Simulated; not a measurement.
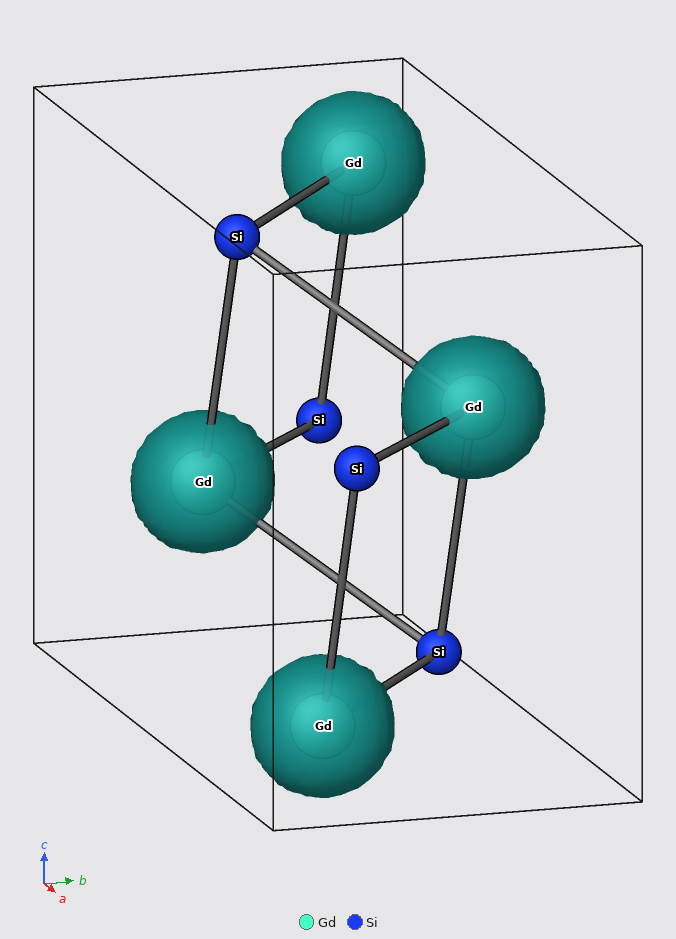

Figure 1: GdSi. Isosurface of the spin density (up minus down) at +1 e/Å³ (teal), seen slightly off an axis. Sticks mark near contacts.

Space group Pnma; a generated structure, not necessarily the stable one; built by placing these elements on a known structure type; spin-polarised.

Method: DFT PBEsol, scalar-relativistic, plane waves, PAW.

Core electrons are frozen (PAW), and the valence fields are smoothed inside the atomic spheres.

```
CELL_PARAMETERS angstrom
7.88211 0.00000 0.00000
0.00000 3.83749 0.00000
0.00000 0.00000 5.69338
ATOMIC_POSITIONS crystal
Gd 0.82078 0.25000 0.11476
Gd 0.32078 0.25000 0.38524
Gd 0.17922 0.75000 0.88524
Gd 0.67922 0.75000 0.61476
Si 0.96411 0.25000 0.62607
Si 0.46411 0.25000 0.87393
Si 0.03589 0.75000 0.37393
Si 0.53589 0.75000 0.12607
```

Where is the spin, and how is it ordered?

The largest spin moments sit on Gd: +7.0 μB (×4) in one cell of 8 atoms: parallel moments (a ferromagnetic arrangement) in this solution. The cell of the calculation (8 atoms) carries 29.0 μB of net spin moment.

Run time: the PBEsol cell relaxation behind this (8 atoms in its input) took 81 s of wall time on 8 threads of Arm Neoverse V2, with a peak memory of 1.5 GiB. The command was `dft run input.yaml --threads 8 --pin off --max-ram 14336MiB --backend cpu --events-out ev --progress --plain --runs-dir out`. The host was shared with other jobs. The program was a development build.
